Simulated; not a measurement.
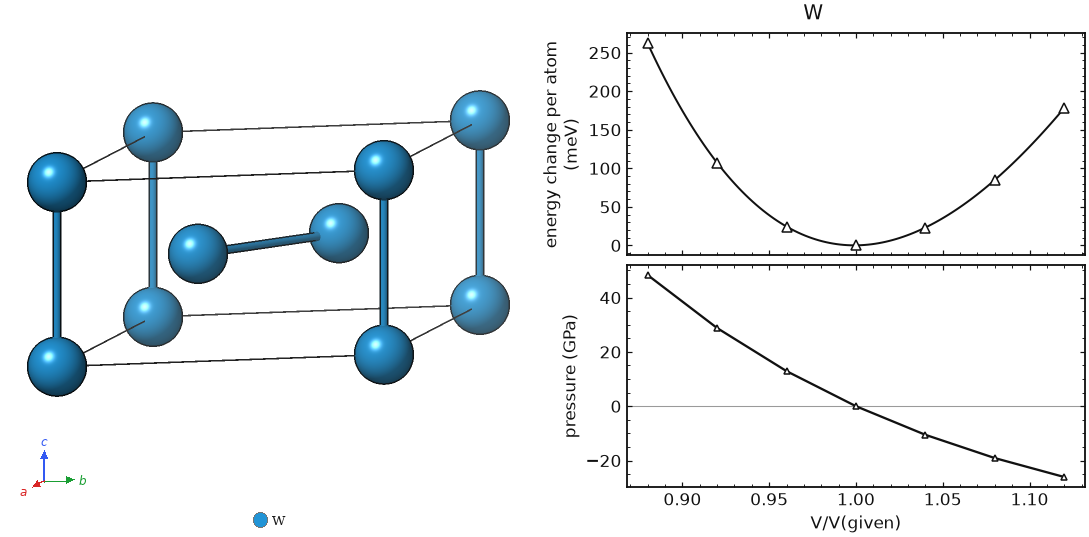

Computed with an electronic-structure code: plane-wave DFT, scalar-relativistic PAW made under PBE with cores redone for the functional, no dispersion; the given relaxed cell is scaled uniformly, energy at zero smearing counts from the unscaled cell, pressure at the given Fermi-Dirac smearing is positive in compression. Level: r2SCAN, no spin polarisation.

- wave cutoff: 500 eV
- smearing width: 0.1 eV
- k mesh: 9×9×14

The given structure:
```yaml
crystal:
  lattice:
    - [4.66592, 0.00000, 0.00000]
    - [-2.33296, 4.04081, 0.00000]
    - [0.00000, 0.00000, 2.59193]
  atoms:
    - { symbol: W, position: [0.00000, 0.00000, 0.00000] }
    - { symbol: W, position: [0.33333, 0.66667, 0.50000] }
    - { symbol: W, position: [0.66667, 0.33333, 0.50000] }
```

Caption: Energy change per atom and pressure against V/V(given) for W, space group P6/mmm (No. 191). The conventional cell is drawn beside the plot.

V(given) is 16.29 Å³/atom.

A third-order Birch–Murnaghan fit gives V0 = 16.28 Å³/atom, B0 = 292 GPa and B′ = 4.1. The energy change per atom is 262 meV at V/V(given) 0.88 and 178 meV at 1.12; the lowest computed point is at V/V(given) 1.00 (0 meV), in a single well. The pressure falls from 48.28 GPa at V/V(given) 0.88 to −26.08 GPa at 1.12, and changes sign near 1.00.

Cost: 7 timed runs behind this (r2SCAN equation of state; inputs of 3 atoms) took 18 to 24 s of wall time each (median 19 s), on one thread of Intel Xeon Platinum 8259CL (Skylake/Cascade Lake). Launch command: `dft run input.yaml --threads 1 --pin off --max-ram 3584MiB --backend cpu --events-out ev --progress --plain --runs-dir out`. The hosts were shared, so the times are rough. The program was a development build.
